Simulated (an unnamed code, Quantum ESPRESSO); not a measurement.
# honeycomb ZnO, 1 layer in a field-effect set-up, part 3 of 7

Aim: where the induced charge goes and how the bands change when honeycomb ZnO, 1 layer is doped by a gate.

Quantum ESPRESSO 7.5; plane-wave DFT, PBE, GBRV ultrasoft pseudopotentials; geometry by the unnamed code with PAW datasets.

So far. Step 3 (Self-consistent run: neutral sheet, no gate): The run needed 16 iterations to bring the estimated error under 1e-07 Ry.

**6. Band structure: neutral sheet, no gate**

The density is frozen and the levels are solved along a path.

Input file g0.bands.in:

```
&control
  prefix = 'g0.bands'
  outdir = './out'
  pseudo_dir = './pseudo'
  calculation = 'bands'
  tefield = .true.
  dipfield = .true.
/
&system
  ibrav = 0
  nat = 2
  ntyp = 2
  ecutwfc = 40
  ecutrho = 200
  occupations = 'smearing'
  smearing = 'fd'
  degauss = 0.004
  edir = 3
  emaxpos = 0.251636
  eopreg = 0.01
  eamp = 0.0
  nbnd = 19
/
&electrons
  conv_thr = 1e-07
  mixing_beta = 0.4
  electron_maxstep = 120
  mixing_mode = 'local-TF'
/
ATOMIC_SPECIES
  O   15.9990  o_pbe_v1.2.uspp.F.UPF
  Zn  65.3800  zn_pbe_v1.uspp.F.UPF
CELL_PARAMETERS angstrom
  3.27764991875908 0.00000000000000 -0.00000000000000
  -1.63882495937954 2.83852809435737 -0.00000000000000
  -0.00000000000000 -0.00000000000000 22.00000000000000
ATOMIC_POSITIONS crystal
  O   0.666666666667 0.333333333333 0.500000046269
  Zn  0.333333333333 0.666666666667 0.499999953731
K_POINTS crystal_b
4
  0.0000000000 0.0000000000 0.0000000000 14
  0.5000000000 0.0000000000 0.0000000000 14
  0.3333333333 0.3333333333 0.0000000000 14
  0.0000000000 0.0000000000 0.0000000000 1
```

Command:

```bash
> cp -r out/g0.save out/g0.bands.save
> cp out/g0.xml out/g0.bands.xml
> OMP_NUM_THREADS=1 mpirun -n 4 pw.x -nk 4 -in g0.bands.in > g0.bands.out
```

The program printed:

```text
[banner, memory and clock lines left out]
Program PWSCF v.7.5 starts

          URL

     Presently no symmetry can be used with electric field

     Atomic positions and unit cell read from directory:
     ./out/g0.bands.save/

     G-vector sticks info

     bravais-lattice index     =            0
     lattice parameter (alat)  =       6.1939  a.u.
     unit-cell volume          =    1381.2588 (a.u.)^3
     number of atoms/cell      =            2
     number of atomic types    =            2
     number of electrons       =        26.00
     number of Kohn-Sham states=           19
     kinetic-energy cutoff     =      40.0000  Ry
     charge density cutoff     =     200.0000  Ry
     Exchange-correlation= SLA  PW   PBE  PBE
                           (   1   4   3   4   0   0   0)

     celldm(1)=   6.193861  celldm(2)=   0.000000  celldm(3)=   0.000000
     celldm(4)=   0.000000  celldm(5)=   0.000000  celldm(6)=   0.000000

     crystal axes: (cart. coord. in units of alat)
               a(1) = (   1.000000   0.000000  -0.000000 )
               a(2) = (  -0.500000   0.866025  -0.000000 )
               a(3) = (  -0.000000  -0.000000   6.712126 )

     reciprocal axes: (cart. coord. in units 2 pi/alat)
               b(1) = (  1.000000  0.577350  0.000000 )
               b(2) = (  0.000000  1.154701  0.000000 )
               b(3) = (  0.000000  0.000000  0.148984 )

     PseudoPot. # 1 for O  read from file:
     ./pseudo/o_pbe_v1.2.uspp.F.UPF
     Pseudo is Ultrasoft + core correction, Zval =  6.0
     Generated by new atomic code, or converted to UPF format
     Using radial grid of  737 points,  5 beta functions with:
                l(1) =   0
                l(2) =   0
                l(3) =   1
                l(4) =   1
                l(5) =   2
     Q(r) pseudized with  8 coefficients,  rinner =    0.900   0.900   0.900
                                                       0.900   0.900

     PseudoPot. # 2 for Zn read from file:
     ./pseudo/zn_pbe_v1.uspp.F.UPF
     Pseudo is Ultrasoft, Zval = 20.0
     Generated by new atomic code, or converted to UPF format
     Using radial grid of  943 points,  6 beta functions with:
                l(1) =   0
                l(2) =   0
                l(3) =   1
                l(4) =   1
                l(5) =   2
                l(6) =   2
     Q(r) pseudized with  8 coefficients,  rinner =    1.100   1.100   1.100
                                                       1.100   1.100

     atomic species   valence    mass     pseudopotential
     O                 6.00    15.99900     O ( 1.00)
     Zn               20.00    65.38000     Zn( 1.00)

     No symmetry found

   Cartesian axes

     site n.     atom                  positions (alat units)
         1        O      tau(   1) = (   0.5000000   0.2886751   3.3560634  )
         2        Zn     tau(   2) = (  -0.0000000   0.5773503   3.3560628  )

     number of k points=    43  Fermi-Dirac smearing, width (Ry)=  0.0040
                       cart. coord. in units 2pi/alat
        k(    1) = (   0.0000000   0.0000000   0.0000000), wk =   0.0465116
        k(    2) = (   0.0357143   0.0206197   0.0000000), wk =   0.0465116
        k(    3) = (   0.0714286   0.0412393   0.0000000), wk =   0.0465116
        k(    4) = (   0.1071429   0.0618590   0.0000000), wk =   0.0465116
        k(    5) = (   0.1428571   0.0824786   0.0000000), wk =   0.0465116
        k(    6) = (   0.1785714   0.1030983   0.0000000), wk =   0.0465116
        k(    7) = (   0.2142857   0.1237179   0.0000000), wk =   0.0465116
        k(    8) = (   0.2500000   0.1443376   0.0000000), wk =   0.0465116
        k(    9) = (   0.2857143   0.1649572   0.0000000), wk =   0.0465116
        k(   10) = (   0.3214286   0.1855769   0.0000000), wk =   0.0465116
        k(   11) = (   0.3571429   0.2061965   0.0000000), wk =   0.0465116
        k(   12) = (   0.3928571   0.2268162   0.0000000), wk =   0.0465116
        k(   13) = (   0.4285714   0.2474358   0.0000000), wk =   0.0465116
        k(   14) = (   0.4642857   0.2680555   0.0000000), wk =   0.0465116
        k(   15) = (   0.5000000   0.2886751   0.0000000), wk =   0.0465116
        k(   16) = (   0.4880952   0.3092948   0.0000000), wk =   0.0465116
        k(   17) = (   0.4761905   0.3299144   0.0000000), wk =   0.0465116
        k(   18) = (   0.4642857   0.3505341   0.0000000), wk =   0.0465116
        k(   19) = (   0.4523810   0.3711537   0.0000000), wk =   0.0465116
        k(   20) = (   0.4404762   0.3917734   0.0000000), wk =   0.0465116
        k(   21) = (   0.4285714   0.4123930   0.0000000), wk =   0.0465116
        k(   22) = (   0.4166667   0.4330127   0.0000000), wk =   0.0465116
        k(   23) = (   0.4047619   0.4536324   0.0000000), wk =   0.0465116
        k(   24) = (   0.3928571   0.4742520   0.0000000), wk =   0.0465116
        k(   25) = (   0.3809524   0.4948717   0.0000000), wk =   0.0465116
        k(   26) = (   0.3690476   0.5154913   0.0000000), wk =   0.0465116
        k(   27) = (   0.3571429   0.5361110   0.0000000), wk =   0.0465116
        k(   28) = (   0.3452381   0.5567306   0.0000000), wk =   0.0465116
        k(   29) = (   0.3333333   0.5773503   0.0000000), wk =   0.0465116
        k(   30) = (   0.3095238   0.5361110   0.0000000), wk =   0.0465116
        k(   31) = (   0.2857143   0.4948717   0.0000000), wk =   0.0465116
        k(   32) = (   0.2619048   0.4536324   0.0000000), wk =   0.0465116
        k(   33) = (   0.2380952   0.4123930   0.0000000), wk =   0.0465116
        k(   34) = (   0.2142857   0.3711537   0.0000000), wk =   0.0465116
        k(   35) = (   0.1904762   0.3299144   0.0000000), wk =   0.0465116
        k(   36) = (   0.1666667   0.2886751   0.0000000), wk =   0.0465116
        k(   37) = (   0.1428571   0.2474358   0.0000000), wk =   0.0465116
        k(   38) = (   0.1190476   0.2061965   0.0000000), wk =   0.0465116
        k(   39) = (   0.0952381   0.1649572   0.0000000), wk =   0.0465116
        k(   40) = (   0.0714286   0.1237179   0.0000000), wk =   0.0465116
        k(   41) = (   0.0476190   0.0824786   0.0000000), wk =   0.0465116
        k(   42) = (   0.0238095   0.0412393   0.0000000), wk =   0.0465116
        k(   43) = (   0.0000000   0.0000000   0.0000000), wk =   0.0465116

     Dense  grid:    65839 G-vectors     FFT dimensions: (  27,  27, 192)

     Smooth grid:    47267 G-vectors     FFT dimensions: (  25,  25, 180)

     The potential is recalculated from file :
     ./out/g0.bands.save/charge-density

     negative rho (up, down):  6.875E-04 0.000E+00

     Adding external electric field

     Computed dipole along edir(3) :
[...]
k = 0.3571 0.2062 0.0000 (  5903 PWs)   bands (ev):

  -127.3642 -81.7023 -81.4794 -81.4783 -20.6317  -9.6637  -9.0722  -8.7819
    -8.3586  -8.2341  -6.6399  -5.0704  -4.7958   1.3480   2.1534   3.5724
     3.9447   4.1753   5.1296

          k = 0.3929 0.2268 0.0000 (  5911 PWs)   bands (ev):

  -127.3642 -81.7023 -81.4796 -81.4783 -20.5910  -9.6059  -8.9828  -8.8131
    -8.3618  -8.2196  -6.9164  -5.2283  -4.6686   1.7424   2.3415   4.0552
     4.3958   4.5389   5.1306

          k = 0.4286 0.2474 0.0000 (  5896 PWs)   bands (ev):

  -127.3642 -81.7022 -81.4797 -81.4784 -20.5602  -9.5501  -8.9110  -8.8357
    -8.3642  -8.2055  -7.1373  -5.3508  -4.5722   2.1051   2.5029   4.4045
     4.7029   4.8668   5.3592

          k = 0.4643 0.2681 0.0000 (  5892 PWs)   bands (ev):

  -127.3642 -81.7022 -81.4797 -81.4784 -20.5410  -9.5083  -8.8642  -8.8493
    -8.3657  -8.1939  -7.2831  -5.4287  -4.5120   2.3881   2.6155   4.2548
     5.2299   5.2802   5.8448

          k = 0.5000 0.2887 0.0000 (  5892 PWs)   bands (ev):

  -127.3642 -81.7022 -81.4798 -81.4784 -20.5345  -9.4927  -8.8539  -8.8479
    -8.3662  -8.1891  -7.3347  -5.4555  -4.4915   2.5031   2.6565   4.1629
     5.4385   5.8072   5.8864

          k = 0.4881 0.3093 0.0000 (  5904 PWs)   bands (ev):

  -127.3642 -81.7022 -81.4798 -81.4784 -20.5338  -9.4904  -8.8535  -8.8440
    -8.3673  -8.1881  -7.3356  -5.4726  -4.4895   2.5195   2.6617   4.1691
     5.4444   5.8153   5.8943

          k = 0.4762 0.3299 0.0000 (  5936 PWs)   bands (ev):

  -127.3642 -81.7022 -81.4798 -81.4784 -20.5319  -9.4837  -8.8523  -8.8323
    -8.3705  -8.1850  -7.3382  -5.5231  -4.4835   2.5679   2.6775   4.1877
     5.4619   5.8396   5.9178

          k = 0.4643 0.3505 0.0000 (  5940 PWs)   bands (ev):

  -127.3642 -81.7022 -81.4797 -81.4784 -20.5288  -9.4726  -8.8505  -8.8132
    -8.3756  -8.1794  -7.3425  -5.6048  -4.4737   2.6452   2.7034   4.2194
     5.4909   5.8800   5.9569

          k = 0.4524 0.3712 0.0000 (  5926 PWs)   bands (ev):

  -127.3642 -81.7022 -81.4797 -81.4785 -20.5245  -9.4576  -8.8481  -8.7875
    -8.3825  -8.1707  -7.3481  -5.7143  -4.4607   2.7391   2.7466   4.2650
     5.5308   5.9361   6.0118

          k = 0.4405 0.3918 0.0000 (  5922 PWs)   bands (ev):

  -127.3642 -81.7022 -81.4797 -81.4785 -20.5194  -9.4389  -8.8453  -8.7562
    -8.3907  -8.1579  -7.3547  -5.8473  -4.4447   2.7838   2.8659   4.3258
     5.5807   6.0077   6.0825

          k = 0.4286 0.4124 0.0000 (  5930 PWs)   bands (ev):

  -127.3641 -81.7022 -81.4797 -81.4786 -20.5135  -9.4174  -8.8421  -8.7210
    -8.3998  -8.1396  -7.3618  -5.9992  -4.4266   2.8365   2.9961   4.4033
     5.6394   6.0939   6.1689

          k = 0.4167 0.4330 0.0000 (  5906 PWs)   bands (ev):

  -127.3641 -81.7022 -81.4796 -81.4787 -20.5071  -9.3935  -8.8389  -8.6840
    -8.4094  -8.1139  -7.3688  -6.1653  -4.4070   2.8959   3.1301   4.4990
     5.7052   6.1938   6.2710

          k = 0.4048 0.4536 0.0000 (  5890 PWs)   bands (ev):

  -127.3641 -81.7022 -81.4796 -81.4787 -20.5006  -9.3682  -8.8358  -8.6479
    -8.4190  -8.0788  -7.3750  -6.3407  -4.3868   2.9600   3.2609   4.6138
     5.7754   6.3047   6.3888

          k = 0.3929 0.4743 0.0000 (  5886 PWs)   bands (ev):

  -127.3641 -81.7022 -81.4796 -81.4788 -20.4941  -9.3426  -8.8330  -8.6153
    -8.4280  -8.0324  -7.3792  -6.5207  -4.3670   3.0263   3.3828   4.7471
     5.8461   6.4204   6.5219

          k = 0.3810 0.4949 0.0000 (  5884 PWs)   bands (ev):

  -127.3641 -81.7022 -81.4795 -81.4789 -20.4880  -9.3179  -8.8307  -8.5883
    -8.4360  -7.9741  -7.3801  -6.7005  -4.3484   3.0916   3.4912   4.8959
     5.9120   6.5208   6.6698

          k = 0.3690 0.5155 0.0000 (  5898 PWs)   bands (ev):

  -127.3641 -81.7022 -81.4795 -81.4790 -20.4827  -9.2957  -8.8290  -8.5678
    -8.4426  -7.9057  -7.3760  -6.8746  -4.3322   3.1517   3.5830   5.0532
     5.9667   6.5497   6.8317

          k = 0.3571 0.5361 0.0000 (  5894 PWs)   bands (ev):

  -127.3641 -81.7022 -81.4794 -81.4790 -20.4785  -9.2777  -8.8279  -8.5539
    -8.4475  -7.8329  -7.3645  -7.0354  -4.3193   3.2016   3.6553   5.2056
     6.0041   6.4730   7.0076

          k = 0.3452 0.5567 0.0000 (  5884 PWs)   bands (ev):

  -127.3641 -81.7022 -81.4794 -81.4791 -20.4758  -9.2656  -8.8274  -8.5460
    -8.4505  -7.7691  -7.3437  -7.1680  -4.3109   3.2356   3.7038   5.3262
     6.0224   6.3630   7.1286

          k = 0.3333 0.5774 0.0000 (  5904 PWs)   bands (ev):

  -127.3641 -81.7022 -81.4794 -81.4791 -20.4748  -9.2612  -8.8273  -8.5433
    -8.4515  -7.7407  -7.3268  -7.2300  -4.3078   3.2480   3.7220   5.3737
     6.0267   6.3121   7.1553

          k = 0.3095 0.5361 0.0000 (  5886 PWs)   bands (ev):

  -127.3641 -81.7022 -81.4794 -81.4790 -20.4793  -9.2806  -8.8271  -8.5552
    -8.4478  -7.8488  -7.3055  -7.0709  -4.3217   3.1932   3.6273   5.2512
     6.0151   6.4197   6.6634

          k = 0.2857 0.4949 0.0000 (  5892 PWs)   bands (ev):

  -127.3641 -81.7022 -81.4795 -81.4789 -20.4941  -9.3383  -8.8245  -8.6006
    -8.4381  -8.0173  -7.1965  -6.7816  -4.3673   3.0346   3.3138   5.1388
     5.7933   5.8275   6.4087

          k = 0.2619 0.4536 0.0000 (  5878 PWs)   bands (ev):

  -127.3641 -81.7022 -81.4795 -81.4788 -20.5203  -9.4246  -8.8164  -8.6935
    -8.4245  -8.1318  -7.0290  -6.4406  -4.4486   2.8060   2.8368   4.9784
     5.2329   5.2847   5.8299

          k = 0.2381 0.4124 0.0000 (  5878 PWs)   bands (ev):

  -127.3642 -81.7022 -81.4794 -81.4787 -20.5582  -9.5223  -8.8239  -8.8002
    -8.4089  -8.1913  -6.8080  -6.0732  -4.5661   2.2921   2.5466   4.3704
     4.6879   4.9550   5.5602

          k = 0.2143 0.3712 0.0000 (  5898 PWs)   bands (ev):

  -127.3642 -81.7023 -81.4793 -81.4785 -20.6067  -9.6149  -8.9684  -8.7740
    -8.3932  -8.2229  -6.5386  -5.6947  -4.7173   1.7349   2.2820   3.7743
     4.1315   4.4248   5.3247

          k = 0.1905 0.3299 0.0000 (  5898 PWs)   bands (ev):

  -127.3642 -81.7023 -81.4792 -81.4784 -20.6639  -9.6911  -9.1125  -8.7371
    -8.3783  -8.2438  -6.2273  -5.3179  -4.8960   1.1892   2.0246   3.2355
     3.6323   3.8965   4.8876

          k = 0.1667 0.2887 0.0000 (  5906 PWs)   bands (ev):

  -127.3642 -81.7023 -81.4790 -81.4783 -20.7268  -9.7458  -9.2493  -8.6894
    -8.3650  -8.2611  -5.8818  -5.0939  -4.9552   0.6655   1.7800   2.7576
     3.1946   3.4153   4.4975

          k = 0.1429 0.2474 0.0000 (  5888 PWs)   bands (ev):

  -127.3642 -81.7023 -81.4788 -81.4782 -20.7919  -9.7785  -9.3751  -8.6321
    -8.3537  -8.2772  -5.5099  -5.3010  -4.6181   0.1679   1.5517   2.3417
     2.8193   2.9902   4.1608

          k = 0.1190 0.2062 0.0000 (  5870 PWs)   bands (ev):

  -127.3642 -81.7023 -81.4785 -81.4781 -20.8554  -9.7923  -9.4869  -8.5675
    -8.3444  -8.2925  -5.5066  -5.1205  -4.3172  -0.3020   1.3444   1.9884
     2.5055   2.6251   3.8783

          k = 0.0952 0.1650 0.0000 (  5873 PWs)   bands (ev):

  -127.3642 -81.7024 -81.4783 -81.4780 -20.9134  -9.7920  -9.5822  -8.4995
    -8.3372  -8.3066  -5.6997  -4.7243  -4.0615  -0.7427   1.1638   1.6981
     2.2513   2.3223   3.6492

          k = 0.0714 0.1237 0.0000 (  5885 PWs)   bands (ev):

  -127.3643 -81.7024 -81.4781 -81.4779 -20.9624  -9.7834  -9.6587  -8.4338
    -8.3319  -8.3188  -5.8686  -4.3359  -3.8574  -1.1500   1.0159   1.4715
     2.0553   2.0842   3.4262

          k = 0.0476 0.0825 0.0000 (  5931 PWs)   bands (ev):

  -127.3643 -81.7024 -81.4780 -81.4779 -20.9997  -9.7723  -9.7146  -8.3776
    -8.3283  -8.3283  -6.0015  -3.9795  -3.7095  -1.5105   0.9062   1.3090
     1.9125   1.9160   3.2559

          k = 0.0238 0.0412 0.0000 (  5921 PWs)   bands (ev):

  -127.3643 -81.7024 -81.4779 -81.4778 -21.0229  -9.7635  -9.7488  -8.3392
    -8.3343  -8.3261  -6.0872  -3.7023  -3.6200  -1.7857   0.8388   1.2113
     1.8087   1.8327   3.1531

          k = 0.0000 0.0000 0.0000 (  5951 PWs)   bands (ev):

  -127.3643 -81.7024 -81.4778 -81.4778 -21.0308  -9.7602  -9.7602  -8.3364
    -8.3255  -8.3255  -6.1169  -3.5901  -3.5901  -1.8965   0.8160   1.1787
     1.7740   1.8050   3.1187

     XML data file, pseudopotentials, collected wavefunctions

[key lines of the parts left out:]
Dipole field         -0.0000 Ry au,
```

Numbers from this step:

| Quantity | Value |
| --- | --- |
| valence top, on the run's zero | -3.590 eV |
| gap by band count | 1.694 eV |

Band numbers count within the set of bands kept for display. The electronic bands at the labelled points (eV, zero at the highest filled level of the SCF mesh; v1 is the highest filled band, c1 the lowest empty one):

```tsv
point	v4	v3	v2	v1	c1	c2	c3	c4
Γ	-4.73	-2.53	0.00	0.00	1.69	4.41	4.77	5.37
M	-4.60	-3.74	-1.86	-0.90	6.09	6.25	7.75	9.03
K	-4.15	-3.74	-3.64	-0.72	6.84	7.31	8.97	9.62
Γ	-4.73	-2.53	0.00	0.00	1.69	4.41	4.77	5.37
```

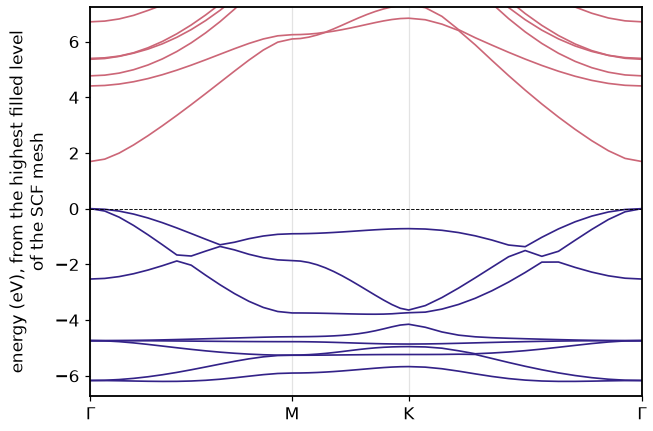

Electronic bands along the path; lines of filled and empty bands in two colours.

Along this path the valence top lies at Γ and the conduction bottom at Γ.

(Continued in part 4 of 7.)

[Logs are printed without paths, hosts, clocks, repeated set-up lines and the standing remarks that a program may print on its own settings, such as how far it seeks lower states.]

[Hosts, paths, dates, database ids (printed as entryN), source tags and the programs' standing remarks are cut or masked in the printed files.]

[Maps of the electrostatic potential energy from the unnamed code leave out the sawtooth potential of an applied field or a dipole correction, so their vacuum need not be flat; planar profiles and work functions include it.]
